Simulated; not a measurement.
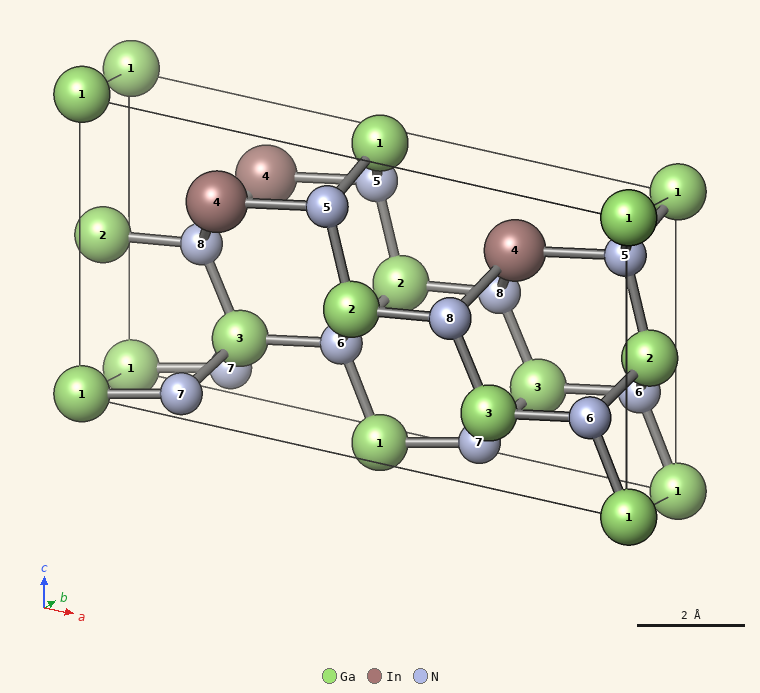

*The structure as given in the input (ball-and-stick view of the cell 2 times as large as that of the calculation, set on its symmetry axes, seen slightly off an axis; atoms are numbered from 1 in the order of the input).*

# InGa3N4: band-structure calculation (part 1 of 2)

System: InGa3N4 (Cm, 8 atoms in the cell).
Method: DFT, PBE with spin-orbit coupling, plane waves, PAW.

The structure was built on a prototype by a generator; it need not be a known phase. The geometry comes from this level: r2SCAN. Figures and captions count atoms from 1; the log counts them from 0 in places.

The input:
```yaml
crystal:
  lattice:
    - [5.4213753045, -1.6297671137, 0.0047633788]
    - [5.4213753045, 1.6297671137, 0.0047633788]
    - [-0.9808043754, 0.0, 5.5917477071]
  atoms:
    - { symbol: Ga, position: [-0.0040578301, -0.0040578301, -0.0077995691] }
    - { symbol: Ga, position: [0.5027586609, 0.5027586609, 0.5070396648] }
    - { symbol: Ga, position: [0.2514061965, 0.2514061965, 0.7495927574] }
    - { symbol: In, position: [0.7489548612, 0.7489548612, 0.2489775459] }
    - { symbol: "N", position: [0.5474053961, 0.5474053961, 0.1822527124] }
    - { symbol: "N", position: [0.066837744, 0.066837744, 0.6895737244] }
    - { symbol: "N", position: [0.8141525614, 0.8141525614, 0.9170631245] }
    - { symbol: "N", position: [0.3225424101, 0.3225424101, 0.4633000398] }
kpoints:
  mp_grid: { grid: [8, 8, 6] }
  band_path:
    path:
      - [0.0, 0.0, 0.0]
      - [-0.2732808244, 0.2732808244, 0.0]
      - [0.2732808244, 0.7267191756, 0.0]
      - [0.5, 0.5, 0.0]
      - [0.5, 0.5, -0.5]
      - [0.2656374684, 0.7343625316, -0.5]
      - [-0.2656374684, 0.2656374684, -0.5]
      - [0.0, 0.0, -0.5]
      - [0.0, 0.5, -0.5]
    npoints: 1
hamiltonian:
  xc: pbe
scf:
  occupations: { method: fermi_dirac, width: 0.02 }
  n_extra_bands: 12
magnetization:
  noncollinear: true
  spin_orbit: true
output:
  forces: true
  stress: true
  eigenvalues: true
  write_density: true
  write_potential: true
  elf: true
  volumetric_format: npy
```

Hardware: 4 threads of Arm Neoverse V2, 24 GiB of memory available, shared host.

Command:
```bash
dft run input.yaml --threads 4 --pin off --max-ram 6451MiB --backend cpu --events-out ev --progress --plain --runs-dir out
```

Output:
```
scf.n_extra_bands = 12 over 72 filled bands (N_el = 72.0): the run solves 84 bands
Engine: dft, aarch64-unknown-linux-gnu
Pseudopotentials: kind: paw_fr
Pseudopotential: Ga, paw_fr, valence charge 13, recommended cutoff 420 eV (normal), Ga.paw#standard-fr
Pseudopotential: In, paw_fr, valence charge 13, recommended cutoff 420 eV (normal), In.paw#standard-fr
Pseudopotential: N, paw_fr, valence charge 5, recommended cutoff 420 eV (normal), N.paw#standard-fr
Functional definition: PBE
  parameter kappa = 0.804
  parameter beta = 0.06672455060314922
  exchange = pbe_x(kappa = kappa, mu = beta*pi^2/3)
  correlation = pbe_c(beta = beta)
non-collinear run that drives no moment, with spin-orbit: no starting moment large enough to seed its density (crystal.atoms[].spin), no starting occupations that ask for one, no magnetisation constraint and no magnetic field, so the semilocal B_xc is pinned to zero
Crystal: 8 atoms, lattice volume = 98.828 Å³
Basis set: ecut = 420 eV, 1965 PW (Γ), exchange–correlation on 80×80×80 points (8 copies of the dense FFT grid, shifted against one another)
Bands: 84, of which v1, the nominal top of the filled ones, is band 72 counted from 1 (71 counted from 0)
Symmetry: 2 space group operations + 2 with time reversal
Magnetic group: BNS 8.33 (UNI 40), of the structure as read, at distance tolerance 4.6e-5 Å
k-points: 114 of 384 (time reversal used)
Projection manifold: j_resolved (fully-relativistic pseudo-atomic orbitals)
Non-local potential: Ga, projectors of the file, l = 0: 2, l = 1: 4, l = 2: 6, l = 3: 2
Non-local potential: In, projectors of the file, l = 0: 2, l = 1: 4, l = 2: 4, l = 3: 4
Non-local potential: N, projectors of the file, l = 0: 2, l = 1: 4, l = 2: 2
PAW form: soft (Blöchl's): semilocal exchange-correlation on the pseudo side does not see the compensation charge
PAW one-centre angular grid: Ga, 590 points (default); XC on 64 Gauss nodes
PAW one-centre angular grid: In, 590 points (default); XC on 64 Gauss nodes
PAW one-centre angular grid: N, 110 points (default); XC on 64 Gauss nodes
Initial density: superposition of atomic densities (chi_scale 0.1, normalization cell, long waves kept (reshape's long-wave potential 0.05 eV rms))
Initial wavefunctions: pseudopotential atomic-orbital guess
Functional: x = pbe(κ = 0.804, μ = 0.2195149727645171), c = pbe(β = 0.06672455060314922)
SCF iter   1: F=—  HF=-18489.648984 eV  |F-HF|=—  |Δ(HF+E_count)|=         —  Δρ=9.62e-2  dr2=9.65e0  dr2_m=0.00e0 (ungated)  ethr=3.10e-3  |M|=0.00e0 ∫|m|=0.00e0 μB  |m|>n=0.0e0 m-floor=0.0e0 τ_xc=0.0e0  β_m=0.30  ⟨swp⟩=5.5  Hψ=40134  notcnv=0  defer=15
preconditioner: auto → Resta (q_TF=auto, 2.588 Å⁻¹)  ε∞=5.1  [insulator: Δε(μ)=1.787 eV  Ē_g=15.659 eV  σ=0.020 eV  W_gap=1.00  n_scr=28 (ndim 8)  ℏωp=31.7 eV  f_vac=0.000  D(μ)=0.00/eV (n_scr^D=0)  ε∞_Penn≈5.1]
spin=Noncollinear: Resta preconditioning applied to the charge; magnetization (m_x, m_y, m_z) channels mix plain (no charge-response kernel on spin).
SCF iter   2: F=—  HF=-18487.765032 eV  |F-HF|=—  |Δ(HF+E_count)|=    1.88e0  Δρ=5.43e-2  dr2=2.75e0  dr2_m=0.00e0 (ungated)  ethr=3.10e-3  |M|=0.00e0 ∫|m|=0.00e0 μB  |m|>n=0.0e0 m-floor=0.0e0 τ_xc=0.0e0  β_m=0.46  ⟨swp⟩=2.1  Hψ=14314  notcnv=0  defer=598
SCF iter   3: F=—  HF=-18487.145039 eV  |F-HF|=—  |Δ(HF+E_count)|=   6.20e-1  Δρ=2.04e-2  dr2=2.60e-1  dr2_m=0.00e0 (ungated)  ethr=3.10e-3  |M|=0.00e0 ∫|m|=0.00e0 μB  |m|>n=0.0e0 m-floor=0.0e0 τ_xc=0.0e0  β_m=0.69  ⟨swp⟩=2.0  Hψ=12520  notcnv=0  defer=598
SCF iter   4: F=—  HF=-18487.122275 eV  |F-HF|=—  |Δ(HF+E_count)|=   2.28e-2  Δρ=3.25e-3  dr2=1.12e-2  dr2_m=0.00e0 (ungated)  ethr=3.61e-4  |M|=0.00e0 ∫|m|=0.00e0 μB  |m|>n=0.0e0 m-floor=0.0e0 τ_xc=0.0e0  β_m=0.68  ⟨swp⟩=3.0  Hψ=19988  notcnv=0  defer=600
SCF iter   5: F=—  HF=-18487.122598 eV  |F-HF|=—  |Δ(HF+E_count)|=   3.23e-4  Δρ=2.19e-3  dr2=3.03e-3  dr2_m=0.00e0 (ungated)  ethr=1.56e-5  |M|=0.00e0 ∫|m|=0.00e0 μB  |m|>n=0.0e0 m-floor=0.0e0 τ_xc=0.0e0  β_m=0.75  ⟨swp⟩=2.0  Hψ=17809  notcnv=0  defer=600
SCF iter   6: F=—  HF=-18487.124372 eV  |F-HF|=—  |Δ(HF+E_count)|=   1.77e-3  Δρ=6.27e-4  dr2=2.47e-4  dr2_m=0.00e0 (ungated)  ethr=4.21e-6  |M|=0.00e0 ∫|m|=0.00e0 μB  |m|>n=0.0e0 m-floor=0.0e0 τ_xc=0.0e0  β_m=0.81  ⟨swp⟩=2.0  Hψ=17559  notcnv=0  defer=600
SCF iter   7: F=—  HF=-18487.124604 eV  |F-HF|=—  |Δ(HF+E_count)|=   2.32e-4  Δρ=2.26e-4  dr2=5.09e-5  dr2_m=0.00e0 (ungated)  ethr=3.43e-7  |M|=0.00e0 ∫|m|=0.00e0 μB  |m|>n=0.0e0 m-floor=0.0e0 τ_xc=0.0e0  β_m=0.72  ⟨swp⟩=2.0  Hψ=17184  notcnv=0  defer=600
SCF iter   8: F=—  HF=-18487.124623 eV  |F-HF|=—  |Δ(HF+E_count)|=   1.92e-5  Δρ=6.42e-5  dr2=3.07e-6  dr2_m=0.00e0 (ungated)  ethr=7.08e-8  |M|=0.00e0 ∫|m|=0.00e0 μB  |m|>n=0.0e0 m-floor=0.0e0 τ_xc=0.0e0  β_m=0.81  ⟨swp⟩=2.0  Hψ=13175  notcnv=0  defer=600
SCF iter   9: F=—  HF=-18487.124627 eV  |F-HF|=—  |Δ(HF+E_count)|=   4.20e-6  Δρ=1.90e-5  dr2=2.84e-7  dr2_m=0.00e0 (ungated)  ethr=4.26e-9  |M|=0.00e0 ∫|m|=0.00e0 μB  |m|>n=0.0e0 m-floor=0.0e0 τ_xc=0.0e0  β_m=0.80  ⟨swp⟩=2.1  Hψ=15859  notcnv=0  defer=600
SCF iter  10: F=-18487.124627 eV  HF=-18487.124627 eV  |F-HF|=1.00e-8  |Δ(HF+E_count)|=   3.22e-7  Δρ=6.00e-6  dr2=3.78e-8  dr2_m=0.00e0 (ungated)  ethr=1.39e-10  |M|=0.00e0 ∫|m|=0.00e0 μB  |m|>n=0.0e0 m-floor=0.0e0 τ_xc=0.0e0  ⟨swp⟩=16.4  Hψ=71490  notcnv=0
SCF 1 converged in 10 iterations: F = -18487.124627 eV  dr2 = 3.78e-8
  greatest PAW one-centre occupation: 0.995 electrons in one spin orbital (limit 2), on the Ga atom at site 2 (counted from 0), in its partial waves of l = 2
```

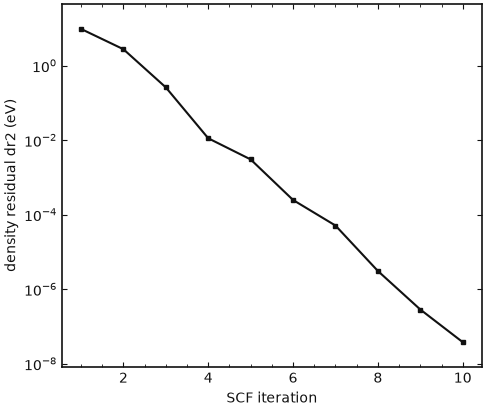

*Convergence of the self-consistent field: density residual dr2 against the SCF iteration.*

The residual falls at every step.

```
NSCF: frozen V_eff on 9 k-points
SCF converged after 10 iterations
Magnetization: |M| = 0.0000 μB,  M = (+0.0000, +0.0000, +0.0000) μB
Absolute magnetization: 0.0000 μB (∫|m|)
  site 0: m = (+0.0000, +0.0000, +0.0000) μB, |m| = 0.0000 μB  (R = 0.80 Å)
  site 1: m = (+0.0000, +0.0000, +0.0000) μB, |m| = 0.0000 μB  (R = 0.79 Å)
  site 2: m = (+0.0000, +0.0000, +0.0000) μB, |m| = 0.0000 μB  (R = 0.79 Å)
  site 3: m = (+0.0000, +0.0000, +0.0000) μB, |m| = 0.0000 μB  (R = 0.87 Å)
  site 4: m = (+0.0000, +0.0000, +0.0000) μB, |m| = 0.0000 μB  (R = 0.82 Å)
  site 5: m = (+0.0000, +0.0000, +0.0000) μB, |m| = 0.0000 μB  (R = 0.81 Å)
  site 6: m = (+0.0000, +0.0000, +0.0000) μB, |m| = 0.0000 μB  (R = 0.80 Å)
  site 7: m = (+0.0000, +0.0000, +0.0000) μB, |m| = 0.0000 μB  (R = 0.79 Å)
Free energy (F): -18487.124627 eV
Harris-Foulkes:  -18487.124627 eV  (|F-HF|=1.00e-8)
Internal energy: -18487.124627 eV  (E = F + TS)
E sigma→0 (E₀):  -18487.124627 eV
Fermi energy:    10.281232 eV
--- Per-component energies (eV) ---
  E_band       = -11.982756
  E_kinetic    = 1115.377665
  E_local      = -7155.937658  (includes V_loc(G=0)·N_el)
  E_nonlocal   = 1838.740321
  E_hartree    = 3203.476592
  E_xc         = -660.940224
  E_vxc        = -577.156858  (∫ρ·V_xc dr)
  E_paw        = -10649.227057  (= ΣΔE_a)
  E_vpaw       = -1639.957728  (= ΣTr[D̂ρ^β])
  E_aug_tail   = 0.000145  (compensation charges beyond the density's cutoff)
  E_ewald      = -6178.614411
  E_smearing   = -0.000000  (= −TS)
  E_closure    = 0.000000  (closes the sum)
  Σ components = -18487.124627   (vs F -18487.124627, Δ=0.00e0)
--- Forces (eV/Å), atoms counted from 1 ---
  atom   1  Ga     0.06050258    -0.00000000     0.00979667
  atom   2  Ga     0.06495036    -0.00000000     0.00512609
  atom   3  Ga    -0.07176515    -0.00000000     0.03207787
  atom   4  In    -0.03528320    -0.00000000    -0.03442079
  atom   5  N      0.01633242     0.00000000     0.00914689
  atom   6  N     -0.00416923    -0.00000000    -0.00033666
  atom   7  N     -0.02217335     0.00000000     0.02503155
  atom   8  N     -0.00838964     0.00000000    -0.04643026
  max |Σ_I F_I| component: 8.65e-6 eV/Å
--- Stress (GPa, compression-positive) ---
        5.505620      -0.000000       0.003141
       -0.000000       5.432567       0.000000
        0.003141       0.000000       5.400758
  P = ⅓ Tr σ = 5.4463 GPa (54.463 kbar)
--- Band table (eV; the first three rows and the last of 114) ---
  k-point 0: bands = ["-5.8767", "-5.8767", "-5.3343", "-5.3343", "-5.2809", "-5.2809", "-5.0723", "-5.0723", "-4.0161", "-4.0161", "-4.0055", "-4.0055", "-3.9734", "-3.9734", "-3.9199", "-3.9199", "-3.8303", "-3.8303", "-3.7402", "-3.7402", "-3.6223", "-3.6223", "-3.5448", "-3.5448", "-3.5234", "-3.5234", "-3.4802", "-3.4802", "-3.4279", "-3.4279", "-3.4122", "-3.4122", "-3.3733", "-3.3733", "-3.3101", "-3.3101", "-3.2521", "-3.2521", "-3.1012", "-3.1012", "-2.9714", "-2.9714", "-2.1019", "-2.1019", "-1.9178", "-1.9178", "-1.6652", "-1.6652", "2.9581", "2.9581", "3.8707", "3.8707", "4.2214", "4.2214", "6.6374", "6.6374", "6.8295", "6.8295", "7.7630", "7.7630", "7.9038", "7.9038", "8.7449", "8.7449", "8.8708", "8.8708", "9.6689", "9.6689", "9.7340", "9.7340", "9.8399", "9.8399", "10.7129", "10.7129", "13.7228", "13.7228", "14.7040", "14.7040", "15.1689", "15.1689", "16.5766", "16.5766", "17.1515", "17.1515"]
  k-point 1: bands = ["-5.8291", "-5.8271", "-5.3585", "-5.3193", "-5.2749", "-5.2559", "-5.0924", "-5.0760", "-4.0120", "-4.0057", "-3.9961", "-3.9890", "-3.9660", "-3.9660", "-3.9168", "-3.9149", "-3.8463", "-3.8177", "-3.7565", "-3.7418", "-3.6318", "-3.6059", "-3.5546", "-3.5457", "-3.5303", "-3.5219", "-3.4980", "-3.4533", "-3.4419", "-3.4275", "-3.4144", "-3.4113", "-3.3722", "-3.3682", "-3.3233", "-3.2967", "-3.2629", "-3.2424", "-3.1164", "-3.1028", "-2.9801", "-2.9786", "-2.4348", "-2.3316", "-2.0053", "-1.9050", "-1.5649", "-1.4360", "3.0319", "3.0373", "3.9345", "3.9464", "4.6483", "4.6542", "5.9462", "6.0068", "7.5150", "7.5763", "7.7755", "7.7810", "8.0216", "8.0232", "8.2621", "8.2868", "8.7971", "8.8008", "8.9765", "8.9897", "9.5934", "9.6105", "9.7311", "9.7329", "11.4256", "11.4317", "14.0248", "14.0391", "14.6669", "14.6870", "15.1987", "15.2194", "16.6349", "16.6556", "17.1924", "17.1962"]
```

Time and hardware: the run behind this (8 atoms in its input) took 2.3 min on 4 threads of Arm Neoverse V2. The machine was shared with other jobs. The program was a development build.
